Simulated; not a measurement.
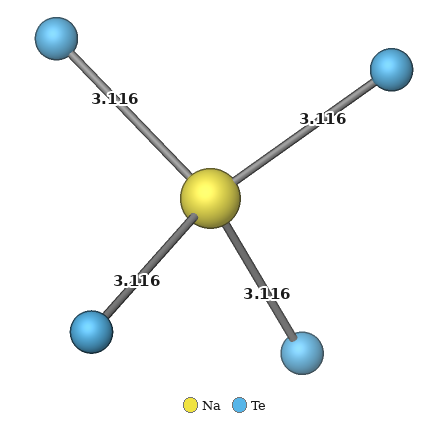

The surroundings of site Na1 (at 0.000, 0.000, 0.000) in NaGaTe2 (I-42d), with bond lengths in Å.

Origin of the cell: the end point of a relaxation with DFT, r2SCAN, plane waves, PAW; the starting structure was generated, so it need not be a known form of this composition.

```xyz
16
Lattice="7.1462 0.0000 0.0000 0.0000 7.1462 0.0000 0.0000 0.0000 10.6130" Properties=species:S:1:pos:R:3 pbc="T T T"
Na    0.0000    0.0000    0.0000
Te    2.1816    1.7866    1.3266
Na    0.0000    3.5731    2.6533
Te    1.7866    5.7547    3.9799
Ga    3.5731    3.5731    0.0000
Te    4.9646    5.3597    1.3266
Ga    3.5731    0.0000    2.6533
Te    5.3597    1.3915    3.9799
Na    3.5731    3.5731    5.3065
Te    5.7547    5.3597    6.6332
Na    3.5731    0.0000    7.9598
Te    5.3597    2.1816    9.2864
Ga    0.0000    0.0000    5.3065
Te    1.3915    1.7866    6.6332
Ga    0.0000    3.5731    7.9598
Te    1.7866    4.9646    9.2864
```

Bond valence s = exp((R0 − d)/b), R0 fitted to published crystal structures with b = 0.37 Å; R0 in Å: Na+–Te 2.647.

Calculate the bond-valence sum of Na1 from the bonds drawn.

4 × 0.282 = 1.13 v.u., against a formal valence of 1: overbonded (bonds short for this ion) by 0.13.

Further R0 (Å): Ga3+–Te 2.518.

And over the whole structure?

```csv
site,"x, y, z",formal valence,bond-valence sum,difference
Na1,"0.000, 0.000, 0.000",+1,1.15,0.15
Te1,"0.305, 0.250, 0.125",−2,2.08,0.08
Ga1,"0.500, 0.500, 0.000",+3,3.01,0.01
```

These sums include all anions within 5 Å. The global instability index (root mean square of the differences over all atoms) is 0.09 v.u.: little strain.

The r2SCAN relaxation behind this (8 atoms in its input) took 2 min of wall time on 2 threads of AMD EPYC 7R13 (Zen 3). Command: `dft run input.yaml --threads 2 --pin off --max-ram 29491MiB --backend cpu --events-out ev --progress --plain --runs-dir out`. The host was shared with other jobs. The program was a development build.
